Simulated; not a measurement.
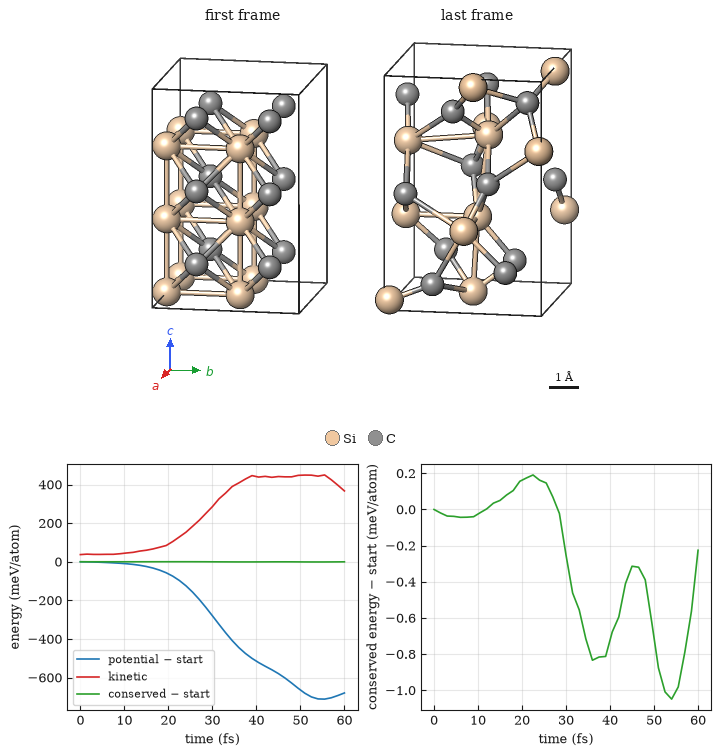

A Born-Oppenheimer molecular dynamics run of a 24-atom cell of SiC (built on the CsCl type), 60 fs long. Style: ball-and-stick. Shown: the simulation cell, slightly off an axis. Bonds to atoms that aren't drawn are left out.

Level of theory: DFT, r2SCAN, plane waves, PAW. Set-up: plane-wave cutoff 500 eV; k-point mesh 4 × 4 × 2; Fermi-Dirac smearing 0.026 eV; Langevin thermostat and barostat (NPT); set temperature 300 K; time step 1.5 fs.

Input
```yaml
crystal:
  lattice:
    - [5.240245732, 0.0, 0.0]
    - [0.0, 5.240245732, 0.0]
    - [0.0, 0.0, 7.860368598]
  atoms:
    - { symbol: Si, position: [0.0, 0.0, 0.0] }
    - { symbol: C, position: [0.25, 0.25, 0.1666666667] }
    - { symbol: Si, position: [0.0, 0.0, 0.3333333333] }
    - { symbol: C, position: [0.25, 0.25, 0.5] }
    - { symbol: Si, position: [0.0, 0.0, 0.6666666667] }
    - { symbol: C, position: [0.25, 0.25, 0.8333333333] }
    - { symbol: Si, position: [0.0, 0.5, 0.0] }
    - { symbol: C, position: [0.25, 0.75, 0.1666666667] }
    - { symbol: Si, position: [0.0, 0.5, 0.3333333333] }
    - { symbol: C, position: [0.25, 0.75, 0.5] }
    - { symbol: Si, position: [0.0, 0.5, 0.6666666667] }
    - { symbol: C, position: [0.25, 0.75, 0.8333333333] }
    - { symbol: Si, position: [0.5, 0.0, 0.0] }
    - { symbol: C, position: [0.75, 0.25, 0.1666666667] }
    - { symbol: Si, position: [0.5, 0.0, 0.3333333333] }
    - { symbol: C, position: [0.75, 0.25, 0.5] }
    - { symbol: Si, position: [0.5, 0.0, 0.6666666667] }
    - { symbol: C, position: [0.75, 0.25, 0.8333333333] }
    - { symbol: Si, position: [0.5, 0.5, 0.0] }
    - { symbol: C, position: [0.75, 0.75, 0.1666666667] }
    - { symbol: Si, position: [0.5, 0.5, 0.3333333333] }
    - { symbol: C, position: [0.75, 0.75, 0.5] }
    - { symbol: Si, position: [0.5, 0.5, 0.6666666667] }
    - { symbol: C, position: [0.75, 0.75, 0.8333333333] }
kpoints:
  mp_grid: { grid: [4, 4, 2] }
hamiltonian:
  xc: r2scan
scf:
  occupations: { method: fermi_dirac, width: 0.026 }
md:
  ensemble: npt_langevin
  temperature: 300
  timestep: 1.5
  n_steps: 40
  initial_velocities: maxwell_boltzmann
  seed: 3343
```

Launched with:
```bash
dft run input.yaml --threads 4 --pin off --max-ram 3686MiB --backend cpu --events-out ev --progress --plain --runs-dir out
```

> How well is the energy conserved, and can the run be trusted?

The conserved quantity stays between −1 and 0.19 meV per atom of its start. A straight-line fit has a slope that amounts to −0.99 meV per atom over 60 fs (0.4 % of the mean kinetic energy), and the ripple about it is 0.1 % of the kinetic energy's fluctuation. With a drift under 2 % and a ripple under 7 %, the integration is accurate. Over the second half the temperature averages 3208 K (spread ±346 K). That is above the set 300 K, because the structure releases potential energy faster than the thermostat removes it. The potential energy still changes at the end, so equilibrium isn't shown. The potential energy in the second half lies on average 560 meV per atom below the first frame. The mean pressure there is 9.4 GPa. The volume ends +22.5 % from the start.

Limits of the set-up: the k-point mesh may be coarse for a cell with partly filled bands.

Timing: the r2SCAN dynamics run behind this (24 atoms in its input) needed 5.1 min (wall time) on 4 threads of AMD EPYC 9R14 (Zen 4), with a peak memory of 1.6 GiB. The host was shared with other jobs. The program was a development build.
